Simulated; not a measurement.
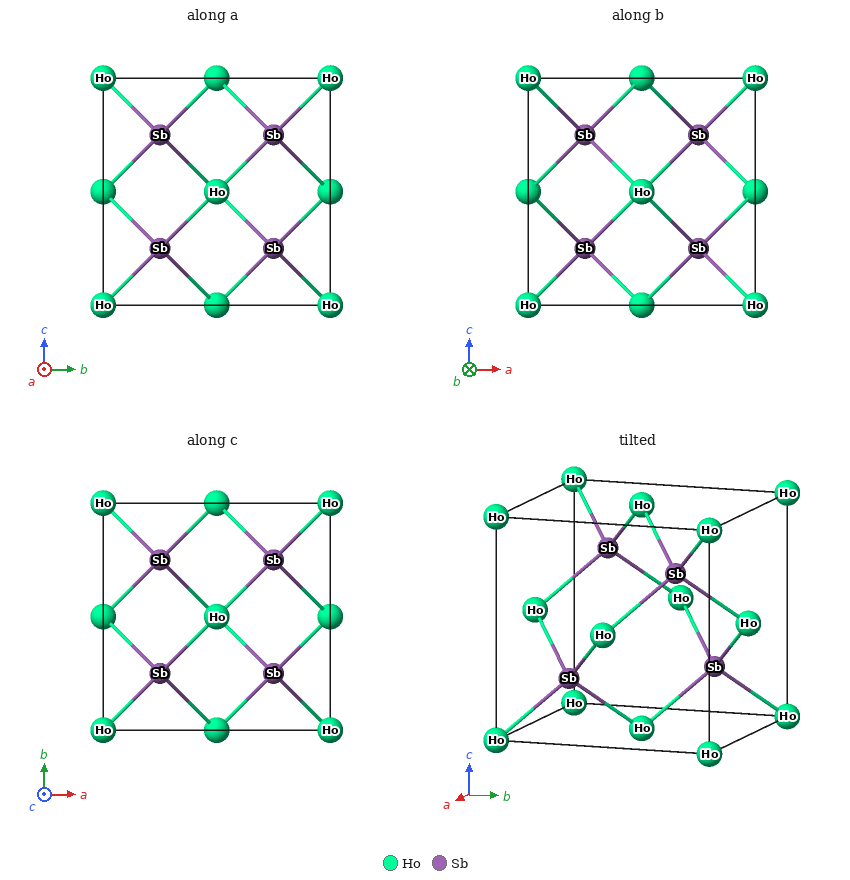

Figure: ball-and-stick view along the a axis, along the b axis, along the c axis and slightly off an axis. The box is the conventional unit cell; atoms on or close to its faces, edges and corners are drawn wherever they repeat.

Lattice parameters: a = 7.017 Å, b = 7.017 Å, c = 7.017 Å, α = 90.00°, β = 90.00°, γ = 90.00°.

Question: Set out the cell and atoms as a table of Wyckoff sites.

Answer: Space group F-43m (No. 216).
| atom | site | x | y | z |
| --- | --- | --- | --- | --- |
| Ho | 4a | 0.0000 | 0.0000 | 0.0000 |
| Sb | 4d | 0.2500 | 0.2500 | 0.7500 |

The structure was taken from a structure type filled with these elements by a generator (whether the compound takes this form wasn't checked). Earlier steps of the study may have refined or changed the cell and positions. The program was used for an electronic-structure calculation on it.

Time and hardware: the run behind this (2 atoms in its input) needed 28 min of wall time on one thread (processor not recorded). The program was a development build.
